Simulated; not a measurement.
# Mending a single-point calculation on Tl2S

System: Tl2S (Fm-3m, 3 atoms in the cell).
Method of run A: DFT, PBE, all-electron datasets made for the crystal, no spin polarisation.

The run did not end well. Text and figures count atoms from 1; the logs count them from 0 in places.

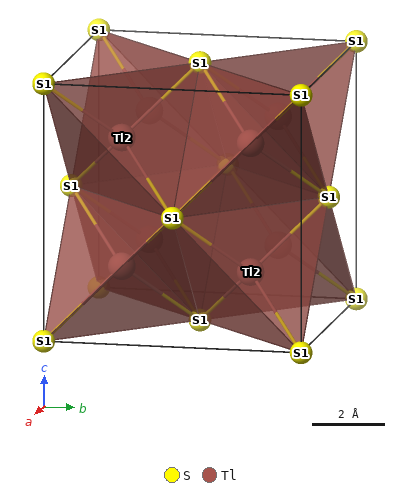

The structure as given in the input (polyhedral view of the cell 4 times as large as that of the calculation, set on its symmetry axes, seen slightly off an axis; polyhedra are completed across the faces of the cell; atoms are numbered from 1 in the order of the input).

## The input, run A
```yaml
crystal:
  lattice:
    - [0.0, 3.6859906502, 3.6859906502]
    - [3.6859906502, 0.0, 3.6859906502]
    - [3.6859906502, 3.6859906502, 0.0]
  atoms:
    - { symbol: S, position: [0.0, 0.0, 0.0] }
    - { symbol: Tl, position: [0.25, 0.25, 0.25] }
    - { symbol: Tl, position: [0.75, 0.75, 0.75] }
kpoints:
  mp_grid: { grid: [10, 10, 10] }
  band_path:
    path:
      - [0.0, 0.0, 0.0]
      - [0.5, 0.0, 0.5]
      - [0.625, 0.25, 0.625]
      - [0.375, 0.375, 0.75]
      - [0.0, 0.0, 0.0]
      - [0.5, 0.5, 0.5]
      - [0.5, 0.25, 0.75]
      - [0.5, 0.0, 0.5]
    npoints: 8
scf:
  occupations: { method: fixed }
  max_iter: 75
hamiltonian:
  xc: pbe
  pseudopotentials: { kind: all_electron, datasets: crystal }
output:
  forces: true
  stress: true
  eigenvalues: true
  efg: { contact_densities: true }
```

Command:
```bash
dft run input.yaml --threads 1 --pin off --max-ram 4096MiB --backend cpu --events-out ev --progress --plain --runs-dir out
```

Hardware: 1 thread of Arm Neoverse V2, 24 GiB of memory available, shared host.

## Output, shortened to warnings, some set-up lines, iterations and results (run A)
```
Error: did not converge after 4 iterations: dr2 = 1.23e-1 (threshold 9.38e-8), under the density mixer `msr1`, which `scf.mixing.algorithm: auto` chose by the deck's other keys (type `scf.mixing.algorithm: msr1` to keep it); at k-index 43, counted from 0 in this SCF's own list of k-points, the highest band that the last eigensolve's fill by count filled, 9.372635 eV, and the lowest that it left …
Basis set: ecut = 240 eV, 869 PW (Γ), exchange–correlation on 54×54×54 points (8 copies of the dense FFT grid, shifted against one another)
Symmetry: 48 space group operations
k-points: 47 of 1000
Initial density: superposition of atomic densities (neutral atoms: chi_scale 0, normalization atom)
[...]
SCF iter   1: F=—  HF=-1112416.771761 eV  |F-HF|=—  |Δ(HF+E_count)|=         —  Δρ=3.35e-2  dr2=3.65e0  ethr=1.13e-2  ⟨swp⟩=2.1  Hψ=4786  notcnv=0
SCF iter   2: F=—  HF=-1112416.334599 eV  |F-HF|=—  |Δ(HF+E_count)|=   4.37e-1  Δρ=3.37e-2  dr2=2.51e0  ethr=1.13e-2  ⟨swp⟩=3.1  Hψ=2461  notcnv=0
SCF iter   3: F=—  HF=-1112415.831484 eV  |F-HF|=—  |Δ(HF+E_count)|=   5.03e-1  Δρ=5.75e-3  dr2=7.64e-2  ethr=2.35e-4  ⟨swp⟩=2.6  Hψ=4757  notcnv=0
SCF iter   4: F=—  HF=-1112415.845531 eV  |F-HF|=—  |Δ(HF+E_count)|=   1.40e-2  Δρ=6.21e-3  dr2=1.23e-1  ethr=2.35e-4  ⟨swp⟩=3.2  Hψ=2475  notcnv=0
SCF iter   5: F=—  HF=-1112415.826862 eV  |F-HF|=—  |Δ(HF+E_count)|=   1.87e-2  Δρ=3.43e-3  dr2=3.83e-2  ethr=2.35e-4  ⟨swp⟩=2.0  Hψ=2068  notcnv=0
[... 64 lines ...]
SCF iter  70: F=—  HF=-1112415.822975 eV  |F-HF|=—  |Δ(HF+E_count)|=   1.99e-7  Δρ=5.29e-5  dr2=8.42e-6  ethr=2.54e-8  ⟨swp⟩=2.0  Hψ=2068  notcnv=0
SCF iter   1: F=—  HF=-1112416.771762 eV  |F-HF|=—  |Δ(HF+E_count)|=         —  Δρ=3.35e-2  dr2=3.65e0  ethr=1.13e-2  ⟨swp⟩=2.1  Hψ=4786  notcnv=0
SCF iter   2: F=—  HF=-1112416.334600 eV  |F-HF|=—  |Δ(HF+E_count)|=   4.37e-1  Δρ=3.37e-2  dr2=2.51e0  ethr=1.13e-2  ⟨swp⟩=3.1  Hψ=2461  notcnv=0
SCF iter   3: F=—  HF=-1112415.831489 eV  |F-HF|=—  |Δ(HF+E_count)|=   5.03e-1  Δρ=5.75e-3  dr2=7.64e-2  ethr=2.35e-4  ⟨swp⟩=2.6  Hψ=4757  notcnv=0
SCF iter   4: F=—  HF=-1112415.845542 eV  |F-HF|=—  |Δ(HF+E_count)|=   1.41e-2  Δρ=6.21e-3  dr2=1.23e-1  ethr=2.35e-4  ⟨swp⟩=3.2  Hψ=2475  notcnv=0
[...]
```

What should be changed in this input?

The input was spoiled on purpose: fixed occupations whatever the gap (`scf.occupations`). Fixed occupations are valid only where a gap stays open. The run did not converge: “did not converge after 4 iterations: dr2 = 1.23e-1 (threshold 9.38e-8), under the density mixer `msr1`, which `scf.mixing.algorithm: auto` chose by the deck's other keys (type `scf.mixing.algorithm: msr1` to keep it) …” Its last values are not results. Warnings of the run: the field gradients leave out spin–orbit coupling.

A run of the same system that converges differs from this input as follows (lines with − go, lines with + come):
```diff
-  occupations: { method: fixed }
-  max_iter: 75
+  occupations: { method: fermi_dirac, width: 0.05 }
```

## Output, shortened to warnings, some set-up lines, iterations and results (run B)
```
Basis set: ecut = 240 eV, 869 PW (Γ), exchange–correlation on 54×54×54 points (8 copies of the dense FFT grid, shifted against one another)
Symmetry: 48 space group operations
k-points: 47 of 1000
Initial density: superposition of atomic densities (neutral atoms: chi_scale 0, normalization atom)
[...]
SCF iter   1: F=—  HF=-1112416.771508 eV  |F-HF|=—  |Δ(HF+E_count)|=         —  Δρ=3.35e-2  dr2=3.65e0  ethr=1.12e-2  ⟨swp⟩=2.1  Hψ=4414  notcnv=0
SCF iter   2: F=—  HF=-1112416.331731 eV  |F-HF|=—  |Δ(HF+E_count)|=   4.40e-1  Δρ=3.36e-2  dr2=2.49e0  ethr=1.12e-2  ⟨swp⟩=3.5  Hψ=2328  notcnv=0  defer=1
SCF iter   3: F=—  HF=-1112415.832158 eV  |F-HF|=—  |Δ(HF+E_count)|=   5.00e-1  Δρ=5.66e-3  dr2=7.09e-2  ethr=2.17e-4  ⟨swp⟩=2.5  Hψ=4387  notcnv=0  defer=3
SCF iter   4: F=—  HF=-1112415.840428 eV  |F-HF|=—  |Δ(HF+E_count)|=   8.27e-3  Δρ=5.38e-3  dr2=9.33e-2  ethr=2.17e-4  ⟨swp⟩=3.7  Hψ=2352  notcnv=0  defer=3
SCF iter   5: F=—  HF=-1112415.825145 eV  |F-HF|=—  |Δ(HF+E_count)|=   1.53e-2  Δρ=2.64e-3  dr2=2.28e-2  ethr=2.17e-4  ⟨swp⟩=2.3  Hψ=1777  notcnv=0  defer=1
SCF iter   6: F=—  HF=-1112415.824788 eV  |F-HF|=—  |Δ(HF+E_count)|=   3.57e-4  Δρ=4.15e-4  dr2=5.02e-4  ethr=7.13e-5  ⟨swp⟩=3.0  Hψ=1962  notcnv=0  defer=1
SCF iter   7: F=—  HF=-1112415.824701 eV  |F-HF|=—  |Δ(HF+E_count)|=   8.66e-5  Δρ=1.38e-4  dr2=5.37e-5  ethr=1.57e-6  ⟨swp⟩=3.1  Hψ=2132  notcnv=0
SCF iter   8: F=—  HF=-1112415.824704 eV  |F-HF|=—  |Δ(HF+E_count)|=   2.79e-6  Δρ=1.14e-5  dr2=1.52e-7  ethr=1.68e-7  ⟨swp⟩=3.3  Hψ=1902  notcnv=0
SCF iter   9: F=-1112415.824704 eV  HF=-1112415.824704 eV  |F-HF|=2.75e-8  |Δ(HF+E_count)|=   7.05e-8  Δρ=3.56e-6  dr2=2.42e-8  ethr=4.75e-10  ⟨swp⟩=4.2  Hψ=2587  notcnv=0
SCF 1 converged in 9 iterations: F = -1112415.824704 eV  dr2 = 2.42e-8
  Residual-converged pass: ⟨swp⟩=3.9  Hψ=2041  notcnv=0  max |occ|·‖R‖ = 6.4e-6 eV (tolerance 6.5e-6 eV)  dr2=2.29e-8  dr2_onsite=6.86e-9  max |Δocc| = 2.3e-9
NSCF: frozen V_eff on 57 k-points
SCF converged after 9 iterations
Free energy (F): -1112415.824704 eV
Harris-Foulkes:  -1112415.824704 eV  (|F-HF|=2.75e-8)
Internal energy: -1112415.822648 eV  (E = F + TS)
E sigma→0 (E₀):  -1112415.823676 eV
Entropy (-TS):   -0.002056 eV (-0.685 meV/atom)
Past the cutoff: the bands carry plane waves up to 1.75 times it, of which those up to 1.5 times it add -0.000465 eV an atom, each by itself; the spheres take 0.000751 eV an atom off the energy for waves past 1.75 times it
By the cutoff:   a pressure is off by up to 0.008 GPa (1.2 times the spheres' own share and the shells' term, over an atom's volume, and 0.004 GPa: a bound that held against runs at twice the plane waves)
Past the cutoffs: a stress includes 0.0025 GPa for waves and charges beyond them, in addition to the slope of what the spheres take
In the spheres:  the bands' charges fall short by 1.7e-6 e at most (sound up to 1e-3)
Fermi energy:    9.348108 eV
--- Per-component energies (eV) ---
  E_band       = 19.669051
  E_kinetic    = 385.722006
  E_local      = -1998.730788  (includes V_loc(G=0)·N_el)
  E_nonlocal   = 734.900901
  E_hartree    = 906.332811
  E_xc         = -198.999099
  E_vxc        = -235.038636  (∫ρ·V_xc dr)
  E_paw        = -1115402.226719  (= ΣΔE_a)
  E_vpaw       = -6115.804383  (= ΣTr[D̂ρ^β])
  E_ewald      = -2278.783033
  E_smearing   = -0.002056  (= −TS)
  E_closure    = 5435.961274  (closes the sum)
  Σ components = -1112415.824704   (vs F -1112415.824704, Δ=0.00e0)
  The terms above E_closure are by the made datasets' own strengths, without shells solved beside the bands.
--- Forces (eV/Å), atoms counted from 1 ---
  atom   1  S     -0.00000000     0.00000000     0.00000000
  atom   2  Tl     0.00000000     0.00000000     0.00000000
  atom   3  Tl    -0.00000000     0.00000000    -0.00000000
  max |Σ_I F_I| component: 2.31e-17 eV/Å
--- Stress (GPa, compression-positive) ---
        0.010464       0.000000      -0.000000
        0.000000       0.010464      -0.000000
        0.000000      -0.000000       0.010464
  P = ⅓ Tr σ = 0.0105 GPa (0.105 kbar)
--- PAW observables at the nuclei: V_zz in 10²¹ V/m², potentials from the cell's mean, atoms counted from 1 ---
  atom   1  S  V_zz =    -0.000000   η = 0.0000   by run symmetry: forbidden
            electrostatic potential = -1634.589879 V   contact ρ = 19791.122422 e/Å³
  atom   2  Tl V_zz =    -0.000000   η = 0.0000   by run symmetry: forbidden
            electrostatic potential = -17129.812541 V   contact ρ = 15274030.126325 e/Å³
[...]
```

## The two runs side by side

| quantity | run A | run B |
| --- | --- | --- |
| outcome | not converged | converged |
| free energy per atom (eV) | – | −370805.2749 |
| pressure (GPa) | – | 0.01 |
| volume per atom (Å³) | – | 33.39 |
| largest force (eV/Å) | – | 0.000 |
| SCF iterations | – | 9 |
| irreducible k-points | – | 47 |
| plane waves at Γ | – | 869 |
| wall time (shared host) | 33 s | 15 s |

Notes on run B: The program warns: the field gradients leave out spin–orbit coupling. Spin–orbit coupling is left out, which matters for Tl.
